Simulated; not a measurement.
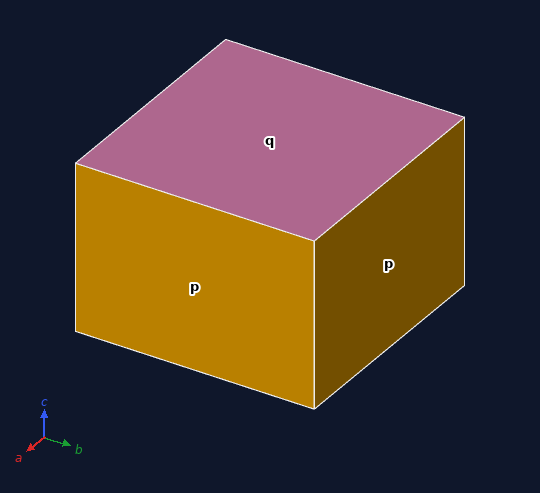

Crystal habit computed by the BFDH rule (growth rate of a face proportional to 1/d, systematic absences taken into account). This is a geometric estimate, not an energy calculation. Faces of one form share a colour. Cell of AgAu: space group P4/mmm (No. 123), a = 2.918 Å, b = 2.918 Å, c = 4.190 Å, α = 90.00°, β = 90.00°, γ = 90.00°. Origin: coordinates from a relaxation with the program, DFT PBE, scalar-relativistic, plane waves, PAW; the starting structure was generated, so it need not be a known form of this composition. Forms under 0.4 % of the area are left out.

Q: Which form is which colour?

A: yellow (p): {100} (d = 2.92 Å, 58 % of the area); pink (q): {001} (d = 4.19 Å, 42 % of the area).

Timing: the PBE cell relaxation behind this (2 atoms in its input) took 42 s of wall time on one thread of Intel Xeon 6975P-C (Granite Rapids), with a peak memory of 0.63 GiB. The host was shared, so the time is rough. The program was a development build.
